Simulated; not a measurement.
Geometry relaxation, with input and output: Si$_{48}$C$_{48}$ (part 2 of 2)

Si$_{48}$C$_{48}$ (P6₃mc, 96 atoms in the cell); DFT, PBEsol, PAW, plane waves; cutoff 420 eV, 1×1×1 k-mesh, Fermi–Dirac smearing of 0.01 eV. The structure was built on a prototype by a generator.

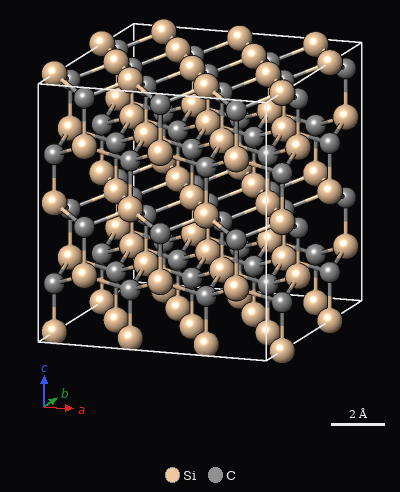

**Figure 1.** The structure as given in the input (ball-and-stick view of the cell of the calculation, seen slightly off an axis).

Output, continued
```
--- Forces (eV/Å), atoms counted from 1 ---
  atom   1  Si     0.00000000     0.00105897    -0.00219118
  atom   2  Si     0.00000000     0.00105897    -0.00219118
  atom   3  Si     0.00000000     0.00105897    -0.00219118
  atom   4  Si     0.00000000     0.00105897    -0.00219118
  atom   5  Si     0.00000000     0.00105897    -0.00219118
  atom   6  Si     0.00000000     0.00105897    -0.00219118
  atom   7  Si     0.00000000     0.00105897    -0.00219118
  atom   8  Si     0.00000000     0.00105897    -0.00219118
  atom   9  Si     0.00000000     0.00105897    -0.00219118
  atom  10  Si     0.00000000     0.00105897    -0.00219118
  atom  11  Si     0.00000000     0.00105897    -0.00219118
  atom  12  Si     0.00000000     0.00105897    -0.00219118
  atom  13  Si     0.00000000     0.00105897    -0.00219118
  atom  14  Si     0.00000000     0.00105897    -0.00219118
  atom  15  Si     0.00000000     0.00105897    -0.00219118
  atom  16  Si     0.00000000     0.00105897    -0.00219118
  atom  17  Si     0.00000000     0.00105897    -0.00219118
  atom  18  Si     0.00000000     0.00105897    -0.00219118
  atom  19  Si     0.00000000     0.00105897    -0.00219118
  atom  20  Si     0.00000000     0.00105897    -0.00219118
  atom  21  Si     0.00000000     0.00105897    -0.00219118
  atom  22  Si     0.00000000     0.00105897    -0.00219118
  atom  23  Si     0.00000000     0.00105897    -0.00219118
  atom  24  Si     0.00000000     0.00105897    -0.00219118
  atom  25  Si    -0.00000000    -0.00105897    -0.00219118
  atom  26  Si    -0.00000000    -0.00105897    -0.00219118
  atom  27  Si    -0.00000000    -0.00105897    -0.00219118
  atom  28  Si    -0.00000000    -0.00105897    -0.00219118
  atom  29  Si    -0.00000000    -0.00105897    -0.00219118
  atom  30  Si    -0.00000000    -0.00105897    -0.00219118
  atom  31  Si    -0.00000000    -0.00105897    -0.00219118
  atom  32  Si    -0.00000000    -0.00105897    -0.00219118
  atom  33  Si    -0.00000000    -0.00105897    -0.00219118
  atom  34  Si    -0.00000000    -0.00105897    -0.00219118
  atom  35  Si    -0.00000000    -0.00105897    -0.00219118
  atom  36  Si    -0.00000000    -0.00105897    -0.00219118
  atom  37  Si    -0.00000000    -0.00105897    -0.00219118
  atom  38  Si    -0.00000000    -0.00105897    -0.00219118
  atom  39  Si    -0.00000000    -0.00105897    -0.00219118
  atom  40  Si    -0.00000000    -0.00105897    -0.00219118
  atom  41  Si    -0.00000000    -0.00105897    -0.00219118
  atom  42  Si    -0.00000000    -0.00105897    -0.00219118
  atom  43  Si    -0.00000000    -0.00105897    -0.00219118
  atom  44  Si    -0.00000000    -0.00105897    -0.00219118
  atom  45  Si    -0.00000000    -0.00105897    -0.00219118
  atom  46  Si    -0.00000000    -0.00105897    -0.00219118
  atom  47  Si    -0.00000000    -0.00105897    -0.00219118
  atom  48  Si    -0.00000000    -0.00105897    -0.00219118
  atom  49  C      0.00000000     0.00113699     0.00219309
  atom  50  C      0.00000000     0.00113699     0.00219309
  atom  51  C      0.00000000     0.00113699     0.00219309
  atom  52  C      0.00000000     0.00113699     0.00219309
  atom  53  C      0.00000000     0.00113699     0.00219309
  atom  54  C      0.00000000     0.00113699     0.00219309
  atom  55  C      0.00000000     0.00113699     0.00219309
  atom  56  C      0.00000000     0.00113699     0.00219309
  atom  57  C      0.00000000     0.00113699     0.00219309
  atom  58  C      0.00000000     0.00113699     0.00219309
  atom  59  C      0.00000000     0.00113699     0.00219309
  atom  60  C      0.00000000     0.00113699     0.00219309
  atom  61  C      0.00000000     0.00113699     0.00219309
  atom  62  C      0.00000000     0.00113699     0.00219309
  atom  63  C      0.00000000     0.00113699     0.00219309
  atom  64  C      0.00000000     0.00113699     0.00219309
  atom  65  C      0.00000000     0.00113699     0.00219309
  atom  66  C      0.00000000     0.00113699     0.00219309
  atom  67  C      0.00000000     0.00113699     0.00219309
  atom  68  C      0.00000000     0.00113699     0.00219309
  atom  69  C      0.00000000     0.00113699     0.00219309
  atom  70  C      0.00000000     0.00113699     0.00219309
  atom  71  C      0.00000000     0.00113699     0.00219309
  atom  72  C      0.00000000     0.00113699     0.00219309
  atom  73  C     -0.00000000    -0.00113699     0.00219309
  atom  74  C     -0.00000000    -0.00113699     0.00219309
  atom  75  C     -0.00000000    -0.00113699     0.00219309
  atom  76  C     -0.00000000    -0.00113699     0.00219309
  atom  77  C     -0.00000000    -0.00113699     0.00219309
  atom  78  C     -0.00000000    -0.00113699     0.00219309
  atom  79  C     -0.00000000    -0.00113699     0.00219309
  atom  80  C     -0.00000000    -0.00113699     0.00219309
  atom  81  C     -0.00000000    -0.00113699     0.00219309
  atom  82  C     -0.00000000    -0.00113699     0.00219309
  atom  83  C     -0.00000000    -0.00113699     0.00219309
  atom  84  C     -0.00000000    -0.00113699     0.00219309
  atom  85  C     -0.00000000    -0.00113699     0.00219309
  atom  86  C     -0.00000000    -0.00113699     0.00219309
  atom  87  C     -0.00000000    -0.00113699     0.00219309
  atom  88  C     -0.00000000    -0.00113699     0.00219309
  atom  89  C     -0.00000000    -0.00113699     0.00219309
  atom  90  C     -0.00000000    -0.00113699     0.00219309
  atom  91  C     -0.00000000    -0.00113699     0.00219309
  atom  92  C     -0.00000000    -0.00113699     0.00219309
  atom  93  C     -0.00000000    -0.00113699     0.00219309
  atom  94  C     -0.00000000    -0.00113699     0.00219309
  atom  95  C     -0.00000000    -0.00113699     0.00219309
  atom  96  C     -0.00000000    -0.00113699     0.00219309
  max |Σ_I F_I| component: 9.18e-5 eV/Å
--- Stress (GPa, compression-positive) ---
       -0.029314       0.000000      -0.000000
        0.000000       0.023581       0.000000
       -0.000000       0.000000      -0.006145
  P = ⅓ Tr σ = -0.0040 GPa (-0.040 kbar)
--- Band table (eV) ---
  k-point 0: bands = ["-5.0895", "-5.0895", "-5.0895", "-5.0895", "-5.0895", "-5.0895", "-5.0895", "-5.0895", "-3.1388", "-3.1388", ... 78 levels left out ..., "4.8467", "4.8467", "4.8467", "4.8467", "4.8467", "4.8467", "4.8467", "4.8467", "4.9697", "4.9697", "4.9697", "4.9697", "4.9697", "4.9697", "4.9697", "4.9697", "5.4277", "5.4277", "5.4277", "5.4277", "5.4277", "5.4277", "5.4277", "5.4277", "5.7961", "5.7961", "5.7961", "5.7961", "5.7961",
      "5.7961", "5.7961", "5.7961", "5.9864", "5.9864", "5.9864", "5.9864", "5.9864", "5.9864", "5.9864", "5.9864", "6.7611", "6.7611", "6.7611", "6.7611", "6.7611", "6.7611", "6.7611", "6.7611", "6.8291", "6.8291", "6.8291", "6.8291", "6.8291", "6.8291", "6.8291", "6.8291", "6.8854", "6.8854", "6.8854", "6.8854", "6.8854", "6.8854", "6.8854", "6.8854", "7.5248", "7.5248", "7.5248", "7.5248", "7.5248",
      "7.5248", "7.5248", "7.5248", "7.5523", "7.5523", "7.5523", "7.5523", "7.5523", "7.5523", "7.5523", "7.5523", "7.8558", "7.8558", "7.8558", "7.8558", "7.8558", "7.8558", "7.8558", "7.8558", "8.4383", "8.4383", "8.4383", "8.4383", "8.4383", "8.4383", "8.4383", "8.4383", "8.7646", "8.7646", "8.7646", "8.7646", "8.7646", "8.7646", "8.7646", "8.7646", "13.1239", "13.1239", "13.1239", "13.1239", "13.1239",
      "13.1239", "13.1239", "13.1239", "13.6324", "13.6324", "13.6324", "13.6324", "13.6324", "13.6324", "13.6324", "13.6324", "13.9960", "13.9960", "13.9960", "13.9960", "13.9960", "13.9960", "13.9960", "13.9960", "14.1704", "14.1704", "14.1704", "14.1704", "14.1704", "14.1704", "14.1704", "14.1704", "15.0081", "15.0081", "15.0081", "15.0081", "15.0081", "15.0081", "15.0081", "15.0081", "15.7399", "15.7399", "15.7399", "15.7399", "15.7399",
      "15.7399", "15.7399", "15.7399", "15.7516", "15.7516", "15.7516", "15.7516", "15.7516", "15.7516", "15.7516", "15.7516", "15.9894", "15.9894", "15.9894", "15.9894", "15.9894", "15.9894", "15.9894", "15.9894", "16.2539", "16.2539", "16.2539", "16.2539", "16.2539", "16.2539", "16.2539", "16.2539", "16.9005", "16.9005", "16.9005", "16.9005", "16.9005", "16.9005", "16.9005", "16.9005", "17.3038", "17.3038", "17.3038", "17.3038", "17.3038",
      "17.3038", "17.3038", "17.3038", "17.3833", "17.3833", "17.3833", "17.3833", "17.3833", "17.3833", "17.3833", "17.3833"]
--- Relaxed structure (6 steps of the walk, 5 accepted, 1 SCFs on fresh bases) ---
  F+E_penalty+E_count = -41702.23654342 eV   max|allowed force component| = 2.192e-3 eV/Å   (the final SCF, on the basis selected at the relaxed cell)
  cell:  # Å, volume = 990.5839 Å³
    - [9.152482973752003, -2.773692848544072e-81, 1.7671908311025063e-81]
    - [-3.202784788455196e-81, 10.712021563344265, 1.1601435141755995e-97]
    - [1.9332401659566202e-81, 1.0991189259556785e-97, 10.10371040971222]
  atoms:
    - { symbol: Si, position: [-6.54158665020449e-21, 0.1665306511306082, 0.0003026401770720949] }
    - { symbol: Si, position: [-6.541586650204484e-21, 0.1665306511306082, 0.5003026401770722] }
    - { symbol: Si, position: [0.3333333333333334, 0.1665306511306082, 0.0003026401770720949] }
    - { symbol: Si, position: [0.3333333333333334, 0.1665306511306082, 0.5003026401770722] }
    - { symbol: Si, position: [0.16666666666666669, 0.4165306511306083, 0.0003026401770720949] }
    - { symbol: Si, position: [0.16666666666666669, 0.4165306511306083, 0.5003026401770722] }
    - { symbol: Si, position: [-6.541586650204467e-21, 0.6665306511306084, 0.0003026401770720949] }
    - { symbol: Si, position: [-6.541586650204455e-21, 0.6665306511306084, 0.5003026401770722] }
    - { symbol: Si, position: [0.6666666666666667, 0.1665306511306082, 0.0003026401770720949] }
    - { symbol: Si, position: [0.6666666666666667, 0.1665306511306082, 0.5003026401770722] }
    - { symbol: Si, position: [0.5, 0.4165306511306083, 0.0003026401770720949] }
    - { symbol: Si, position: [0.5, 0.4165306511306083, 0.5003026401770722] }
    - { symbol: Si, position: [0.3333333333333334, 0.6665306511306084, 0.0003026401770720949] }
    - { symbol: Si, position: [0.3333333333333334, 0.6665306511306084, 0.5003026401770722] }
    - { symbol: Si, position: [0.16666666666666669, 0.9165306511306084, 0.0003026401770720949] }
    - { symbol: Si, position: [0.16666666666666669, 0.9165306511306084, 0.5003026401770722] }
    - { symbol: Si, position: [0.8333333333333335, 0.4165306511306083, 0.0003026401770720949] }
    - { symbol: Si, position: [0.8333333333333335, 0.4165306511306083, 0.5003026401770722] }
    - { symbol: Si, position: [0.6666666666666667, 0.6665306511306084, 0.0003026401770720949] }
    - { symbol: Si, position: [0.6666666666666667, 0.6665306511306084, 0.5003026401770722] }
    - { symbol: Si, position: [0.5, 0.9165306511306084, 0.0003026401770720949] }
    - { symbol: Si, position: [0.5, 0.9165306511306084, 0.5003026401770722] }
    - { symbol: Si, position: [0.8333333333333335, 0.9165306511306084, 0.0003026401770720949] }
    - { symbol: Si, position: [0.8333333333333335, 0.9165306511306084, 0.5003026401770722] }
    - { symbol: Si, position: [0.16666666666666669, 0.08346934886939186, 0.2503026401770722] }
    - { symbol: Si, position: [0.16666666666666669, 0.08346934886939186, 0.7503026401770723] }
    - { symbol: Si, position: [-2.4021173417556196e-20, 0.3334693488693919, 0.2503026401770722] }
    - { symbol: Si, position: [-2.402117341755619e-20, 0.3334693488693919, 0.7503026401770723] }
    - { symbol: Si, position: [0.5, 0.08346934886939186, 0.2503026401770722] }
    - { symbol: Si, position: [0.5, 0.08346934886939186, 0.7503026401770723] }
    - { symbol: Si, position: [0.3333333333333334, 0.3334693488693919, 0.2503026401770722] }
    - { symbol: Si, position: [0.3333333333333334, 0.3334693488693919, 0.7503026401770723] }
    - { symbol: Si, position: [0.16666666666666669, 0.583469348869392, 0.2503026401770722] }
    - { symbol: Si, position: [0.16666666666666669, 0.583469348869392, 0.7503026401770723] }
    - { symbol: Si, position: [-2.4021173417556153e-20, 0.8334693488693921, 0.2503026401770722] }
    - { symbol: Si, position: [-2.402117341755619e-20, 0.8334693488693921, 0.7503026401770723] }
    - { symbol: Si, position: [0.8333333333333335, 0.08346934886939186, 0.2503026401770722] }
    - { symbol: Si, position: [0.8333333333333335, 0.08346934886939186, 0.7503026401770723] }
    - { symbol: Si, position: [0.6666666666666667, 0.3334693488693919, 0.2503026401770722] }
    - { symbol: Si, position: [0.6666666666666667, 0.3334693488693919, 0.7503026401770723] }
    - { symbol: Si, position: [0.5, 0.583469348869392, 0.2503026401770722] }
    - { symbol: Si, position: [0.5, 0.583469348869392, 0.7503026401770723] }
    - { symbol: Si, position: [0.3333333333333334, 0.8334693488693921, 0.2503026401770722] }
    - { symbol: Si, position: [0.3333333333333334, 0.8334693488693921, 0.7503026401770723] }
    - { symbol: Si, position: [0.8333333333333335, 0.583469348869392, 0.2503026401770722] }
    - { symbol: Si, position: [0.8333333333333335, 0.583469348869392, 0.7503026401770723] }
    - { symbol: Si, position: [0.6666666666666667, 0.8334693488693921, 0.2503026401770722] }
    - { symbol: Si, position: [0.6666666666666667, 0.8334693488693921, 0.7503026401770723] }
    - { symbol: C, position: [-4.721305634525244e-20, 0.16764197107420076, 0.18769735982292793] }
    - { symbol: C, position: [-4.72130563452524e-20, 0.16764197107420076, 0.6876973598229281] }
    - { symbol: C, position: [0.3333333333333334, 0.16764197107420076, 0.18769735982292793] }
    - { symbol: C, position: [0.3333333333333334, 0.16764197107420076, 0.6876973598229281] }
    - { symbol: C, position: [0.16666666666666669, 0.4176419710742008, 0.18769735982292793] }
    - { symbol: C, position: [0.16666666666666669, 0.4176419710742008, 0.6876973598229281] }
    - { symbol: C, position: [-4.721305634525242e-20, 0.667641971074201, 0.18769735982292793] }
    - { symbol: C, position: [-4.721305634525242e-20, 0.667641971074201, 0.6876973598229281] }
    - { symbol: C, position: [0.6666666666666667, 0.16764197107420076, 0.18769735982292793] }
    - { symbol: C, position: [0.6666666666666667, 0.16764197107420076, 0.6876973598229281] }
    - { symbol: C, position: [0.5, 0.4176419710742008, 0.18769735982292793] }
    - { symbol: C, position: [0.5, 0.4176419710742008, 0.6876973598229281] }
    - { symbol: C, position: [0.3333333333333334, 0.667641971074201, 0.18769735982292793] }
    - { symbol: C, position: [0.3333333333333334, 0.667641971074201, 0.6876973598229281] }
    - { symbol: C, position: [0.16666666666666669, 0.9176419710742008, 0.18769735982292793] }
    - { symbol: C, position: [0.16666666666666669, 0.9176419710742008, 0.6876973598229281] }
    - { symbol: C, position: [0.8333333333333335, 0.4176419710742008, 0.18769735982292793] }
    - { symbol: C, position: [0.8333333333333335, 0.4176419710742008, 0.6876973598229281] }
    - { symbol: C, position: [0.6666666666666667, 0.667641971074201, 0.18769735982292793] }
    - { symbol: C, position: [0.6666666666666667, 0.667641971074201, 0.6876973598229281] }
    - { symbol: C, position: [0.5, 0.9176419710742008, 0.18769735982292793] }
    - { symbol: C, position: [0.5, 0.9176419710742008, 0.6876973598229281] }
    - { symbol: C, position: [0.8333333333333335, 0.9176419710742008, 0.18769735982292793] }
    - { symbol: C, position: [0.8333333333333335, 0.9176419710742008, 0.6876973598229281] }
    - { symbol: C, position: [0.16666666666666669, 0.08235802892579931, 0.437697359822928] }
    - { symbol: C, position: [0.16666666666666669, 0.08235802892579931, 0.9376973598229282] }
    - { symbol: C, position: [7.777581641301306e-20, 0.33235802892579935, 0.437697359822928] }
    - { symbol: C, position: [7.777581641301306e-20, 0.33235802892579935, 0.9376973598229282] }
    - { symbol: C, position: [0.5, 0.08235802892579931, 0.437697359822928] }
    - { symbol: C, position: [0.5, 0.08235802892579931, 0.9376973598229282] }
    - { symbol: C, position: [0.3333333333333334, 0.33235802892579935, 0.437697359822928] }
    - { symbol: C, position: [0.3333333333333334, 0.33235802892579935, 0.9376973598229282] }
    - { symbol: C, position: [0.16666666666666669, 0.5823580289257994, 0.437697359822928] }
    - { symbol: C, position: [0.16666666666666669, 0.5823580289257994, 0.9376973598229282] }
    - { symbol: C, position: [7.777581641301307e-20, 0.8323580289257995, 0.437697359822928] }
    - { symbol: C, position: [7.777581641301307e-20, 0.8323580289257995, 0.9376973598229282] }
    - { symbol: C, position: [0.8333333333333335, 0.08235802892579931, 0.437697359822928] }
    - { symbol: C, position: [0.8333333333333335, 0.08235802892579931, 0.9376973598229282] }
    - { symbol: C, position: [0.6666666666666667, 0.33235802892579935, 0.437697359822928] }
    - { symbol: C, position: [0.6666666666666667, 0.33235802892579935, 0.9376973598229282] }
    - { symbol: C, position: [0.5, 0.5823580289257994, 0.437697359822928] }
    - { symbol: C, position: [0.5, 0.5823580289257994, 0.9376973598229282] }
    - { symbol: C, position: [0.3333333333333334, 0.8323580289257995, 0.437697359822928] }
    - { symbol: C, position: [0.3333333333333334, 0.8323580289257995, 0.9376973598229282] }
    - { symbol: C, position: [0.8333333333333335, 0.5823580289257994, 0.437697359822928] }
    - { symbol: C, position: [0.8333333333333335, 0.5823580289257994, 0.9376973598229282] }
    - { symbol: C, position: [0.6666666666666667, 0.8323580289257995, 0.437697359822928] }
    - { symbol: C, position: [0.6666666666666667, 0.8323580289257995, 0.9376973598229282] }
--- Löwdin populations: 96 sites ---
  site symbol       q [e]
     0     Si      2.9501
     1     Si      2.9501
     2     Si      2.9501
     3     Si      2.9501
     4     Si      2.9501
     5     Si      2.9501
     6     Si      2.9501
     7     Si      2.9501
     8     Si      2.9501
     9     Si      2.9501
    10     Si      2.9501
    11     Si      2.9501
    12     Si      2.9501
    13     Si      2.9501
    14     Si      2.9501
    15     Si      2.9501
    16     Si      2.9501
    17     Si      2.9501
    18     Si      2.9501
    19     Si      2.9501
    20     Si      2.9501
    21     Si      2.9501
    22     Si      2.9501
    23     Si      2.9501
    24     Si      2.9501
    25     Si      2.9501
    26     Si      2.9501
    27     Si      2.9501
    28     Si      2.9501
    29     Si      2.9501
    30     Si      2.9501
    31     Si      2.9501
    32     Si      2.9501
    33     Si      2.9501
    34     Si      2.9501
    35     Si      2.9501
    36     Si      2.9501
    37     Si      2.9501
    38     Si      2.9501
    39     Si      2.9501
    40     Si      2.9501
    41     Si      2.9501
    42     Si      2.9501
    43     Si      2.9501
    44     Si      2.9501
    45     Si      2.9501
    46     Si      2.9501
    47     Si      2.9501
    48      C      4.9712
    49      C      4.9712
    50      C      4.9712
    51      C      4.9712
    52      C      4.9712
    53      C      4.9712
    54      C      4.9712
    55      C      4.9712
    56      C      4.9712
    57      C      4.9712
    58      C      4.9712
    59      C      4.9712
    60      C      4.9712
    61      C      4.9712
    62      C      4.9712
    63      C      4.9712
    64      C      4.9712
    65      C      4.9712
    66      C      4.9712
    67      C      4.9712
    68      C      4.9712
    69      C      4.9712
    70      C      4.9712
    71      C      4.9712
    72      C      4.9712
    73      C      4.9712
    74      C      4.9712
    75      C      4.9712
    76      C      4.9712
    77      C      4.9712
    78      C      4.9712
    79      C      4.9712
    80      C      4.9712
    81      C      4.9712
    82      C      4.9712
    83      C      4.9712
    84      C      4.9712
    85      C      4.9712
    86      C      4.9712
    87      C      4.9712
    88      C      4.9712
    89      C      4.9712
    90      C      4.9712
    91      C      4.9712
    92      C      4.9712
    93      C      4.9712
    94      C      4.9712
    95      C      4.9712
  spilling = 0.009848 (of n_electrons = 384.000000)
```

Summary

```tsv
quantity	value
outcome	converged
space group (tolerance 0.01 Å)	P6₃mc (186) → Cmc2₁ (36)
electrons treated	384
free energy	−41702.2365 eV
Fermi energy	10.944 eV
pressure	0.00 GPa
largest force (length of the vector) at the end	0.002 eV/Å
final cell	a = 9.152 Å, b = 10.712 Å, c = 10.104 Å, α = 90.00°, β = 90.00°, γ = 90.00°
wall time	28 s (CPU time 2.8 min)
peak memory	2 GiB
```

Notes

Warnings of the run: the structure was made exactly symmetric. The k-point mesh may be coarse for a cell of this size, so the results may not be converged.
